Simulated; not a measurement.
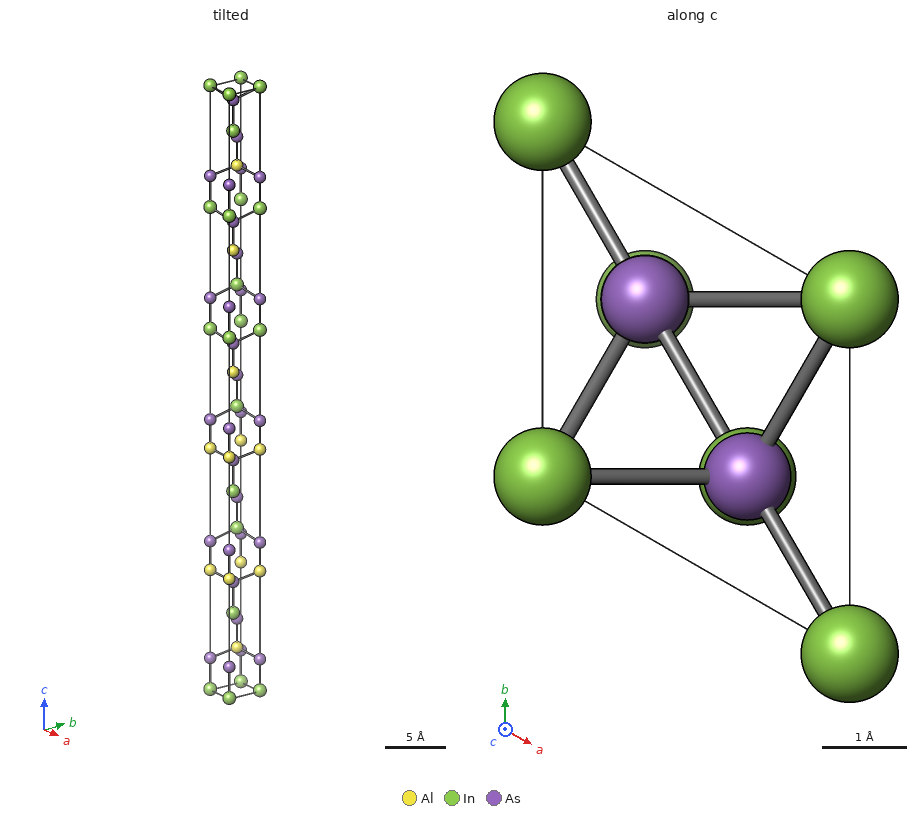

We look at a ball-and-stick model of the crystal slightly off an axis and along the c axis. The conventional unit cell is outlined; an atom on or near a face, edge or corner is repeated at each equivalent position. Cell: a = 4.24 Å, b = 4.24 Å, c = 52.04 Å, α = 90.00°, β = 90.00°, γ = 120.00°.

Origin of the cell: a structure type filled with these elements by a generator (whether the compound takes this form wasn't checked). Earlier steps of the study, as a rule a relaxation of our own, may have changed the cell and positions, so they can lie some per cent off the listed ones. An electronic-structure calculation with the program was run on it.

Question: Summary of the structure:

Answer: Its composition is Al₂In₃As₅. The structure has R3m (No. 160) symmetry and a rhombohedral (trigonal R) lattice. The cell has 30 atoms, namely 6 Al, 9 In, 15 As. Al is coordinated by four As in a tetrahedral arrangement at about 2.5 to 2.6 Å. Each In atom has four As in a tetrahedral arrangement at about 2.6 Å around it. Counting atoms within bonding range gives coordination numbers of As 4. The bonds build a three-dimensional framework.

Level of theory and settings: unnamed code, DFT PBE, scalar-relativistic, plane waves, PAW, an energy cutoff of 420 eV, k-points about 0.14 Å⁻¹ apart, Gaussian smearing of 0.01 eV, no spin polarisation.

Question: What does the calculation say: metal or gapped?

Answer: A semiconductor at this level, with a gap of 0.13 eV, direct.

Question: What are the atomic charges by Bader's partition?

Answer: Al +1.87 e; In +0.74 e; As -1.56 to -0.75 e.

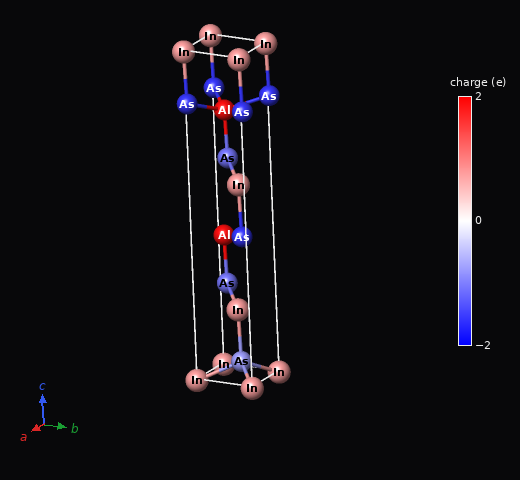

The atoms coloured by those charges. The run's cell of 10 atoms is drawn in a reduced setting, so axes and origin can differ from the first picture.

Question: Is this the optimised geometry for these settings?

Answer: Yes. All forces vanish to within 0.01 eV/Å. The pressure is 0.0 GPa, close to zero.

The PBE single point behind this (10 atoms in its input) took 14 min (wall time) on 4 threads of Arm Neoverse N1, with a peak memory of 4.8 GiB. Launch command: `dft run input.yaml --threads 4 --pin off --max-ram 8192MiB --backend cpu --events-out ev --progress --plain --runs-dir out`. The host was shared, and the program was a development build.
